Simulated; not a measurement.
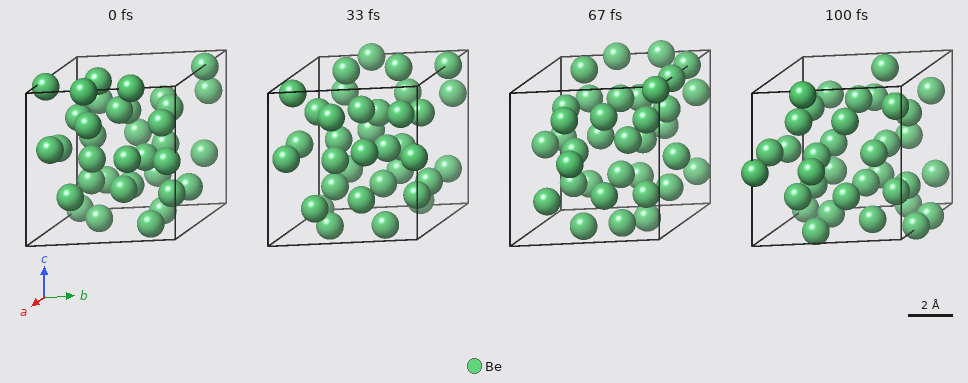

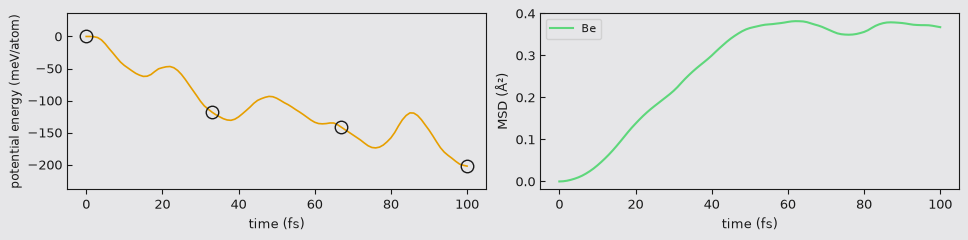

A Born-Oppenheimer molecular dynamics run of a 36-atom cell of Be, 100 fs long. It starts from the last geometry of an earlier run, with fresh velocities. Frames and the history of the run. Style: spheres-only. Shown: the simulation cell, slightly off an axis. Atoms that leave the cell re-enter on the other side.

Computed with DFT PBE, scalar-relativistic, plane waves, PAW. Settings: plane-wave cutoff 420 eV; k-point mesh 2 × 2 × 2; Fermi-Dirac smearing 0.24 eV; low-accuracy preset; volume 1.05 times that of the reference cell; Langevin thermostat (NVT); set temperature 1680 K; time step 1 fs; friction 0.05 per fs.

The input:
```yaml
accuracy: low
crystal:
  lattice:
    - [6.982643, 0.0, 0.0]
    - [-3.491321, 6.047146, 0.0]
    - [0.0, 0.0, 7.294534]
  atoms:
    - { symbol: Be, position: [0.04894072, 0.03290459, 0.02023611] }
    - { symbol: Be, position: [0.12768277, 0.23860688, 0.21397606] }
    - { symbol: Be, position: [-0.04838853, -0.07550083, 0.50022943] }
    - { symbol: Be, position: [0.01120899, 0.15001961, 0.71124896] }
    - { symbol: Be, position: [-0.00630733, 0.38104386, -0.01279576] }
    - { symbol: Be, position: [0.06289139, 0.56095275, 0.22897918] }
    - { symbol: Be, position: [0.02659493, 0.41541533, 0.49247328] }
    - { symbol: Be, position: [0.16918748, 0.63762834, 0.73230146] }
    - { symbol: Be, position: [-0.03774384, 0.68595944, -0.0102581] }
    - { symbol: Be, position: [0.19932159, 0.91939101, 0.37427689] }
    - { symbol: Be, position: [-0.07338329, 0.65053606, 0.51990474] }
    - { symbol: Be, position: [0.08454259, 0.90787611, 0.75758126] }
    - { symbol: Be, position: [0.3045053, -0.04081252, -0.03690194] }
    - { symbol: Be, position: [0.41333292, 0.2349031, 0.27756962] }
    - { symbol: Be, position: [0.46585152, 0.0326558, 0.50971278] }
    - { symbol: Be, position: [0.53579637, 0.19305593, 0.71979545] }
    - { symbol: Be, position: [0.3157581, 0.25511404, 0.00653337] }
    - { symbol: Be, position: [0.42711415, 0.50233053, 0.23857887] }
    - { symbol: Be, position: [0.23221293, 0.18163657, 0.53106413] }
    - { symbol: Be, position: [0.30628662, 0.44065058, 0.70259944] }
    - { symbol: Be, position: [0.29814553, 0.67540531, 0.03398754] }
    - { symbol: Be, position: [0.5126172, 0.92373198, 0.22870416] }
    - { symbol: Be, position: [0.30086121, 0.69345392, 0.47092057] }
    - { symbol: Be, position: [0.48503468, 0.78488875, 0.7454403] }
    - { symbol: Be, position: [0.71402279, 0.03104761, -0.02960351] }
    - { symbol: Be, position: [0.8027372, 0.22663476, 0.25974133] }
    - { symbol: Be, position: [0.76690447, 0.07837717, 0.56735042] }
    - { symbol: Be, position: [0.8677345, 0.36731756, 0.73890603] }
    - { symbol: Be, position: [0.70159909, 0.37776828, -0.0114224] }
    - { symbol: Be, position: [0.7561889, 0.56861114, 0.28751663] }
    - { symbol: Be, position: [0.67325293, 0.32839906, 0.4758603] }
    - { symbol: Be, position: [0.60892809, 0.48948457, 0.77313041] }
    - { symbol: Be, position: [0.7094913, 0.7344032, 0.04229053] }
    - { symbol: Be, position: [0.81799898, 0.91271967, 0.26002875] }
    - { symbol: Be, position: [0.62104792, 0.6664285, 0.46048734] }
    - { symbol: Be, position: [0.79802963, 0.83696156, 0.71955636] }
basis:
  ecutwfc: 420.0
kpoints:
  mp_grid: { grid: [2, 2, 2] }
hamiltonian:
  xc: pbe
scf:
  occupations: { method: fermi_dirac, width: 0.24 }
  lower_state_search: "off"
md:
  timestep: 1
  n_steps: 100
  ensemble: nvt_langevin
  temperature: 1680.0
  initial_velocities: maxwell_boltzmann
  seed: 655024
  friction: 0.05
```

Run as
```bash
dft run input.yaml --threads 1 --pin off --max-ram 3072MiB --backend cpu --events-out ev --progress --plain --runs-dir out
```

What happens in this trajectory?

Answer. In the second half of the run the atoms are, in the root-mean-square, this far from where they began (common drift taken out): Be 0.61 Å. The run lasts only 100 fs, too short to tell vibration from diffusion. The mean temperature in the second half is 1888 K (standard deviation 248 K). The potential energy in the second half lies on average 147 meV per atom below the first frame.

Limits of the set-up: the k-point mesh may be coarse for a cell with partly filled bands; the program's low-accuracy preset was used.

The run took 14 min on 1 thread of Arm Neoverse V1, on a shared host, peak memory 0.7 GiB.
